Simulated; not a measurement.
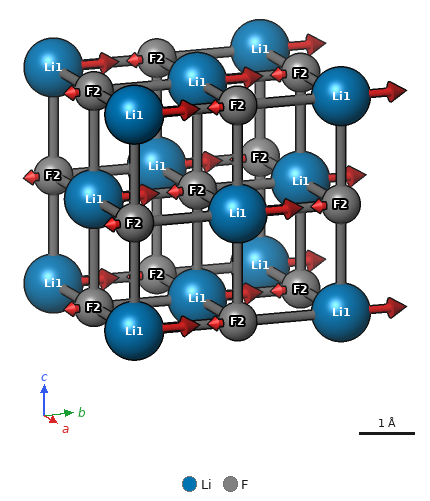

The lowest optical mode of crystalline LiF (a generated structure), space group Fm-3m (No. 225), at the zone centre. The red arrows are the displacements of the atoms (eigenvector over the root of the mass), of arbitrary overall length and sign. The picture is a ball-and-stick view of the conventional cell (4 times the calculation's cell), seen slightly off an axis. Lengths and directions refer to the drawn axes.

Method: DFT PBE, scalar-relativistic, plane waves, PAW. (plane-wave cutoff 420 eV; k-point mesh 12 × 12 × 12; occupations fixed; no spin polarisation)

Frequencies are those without the non-analytic (LO–TO) term.

**Is the structure stable against all modes at this point?**

Yes: this softest mode has a real frequency, and so have all others here. That speaks for this wave vector alone: the rest of the zone isn't judged here. This is the T₁u mode (triply degenerate; one member of the set is drawn) at 7.97 THz, the only optical level, infrared-active by symmetry. The Li sublattice moves against the F sublattice, along b; it stretches short F–Li bonds (2.03 Å); the kinetic energy is shared as Li 73 %, F 27 %. Its infrared intensity is 15 (D/Å)²/amu for the set. The value is the transverse one; the longitudinal partner lies at 619 cm⁻¹.

The PBE phonon run behind this took 2 min of wall time on one thread of Arm Neoverse V2, with a peak memory of 0.85 GiB. The command was `dft run input.yaml --threads 1 --pin off --max-ram 2560MiB --backend cpu --events-out ev --progress --plain --runs-dir out`. The host was shared with other jobs. The program was a development build.
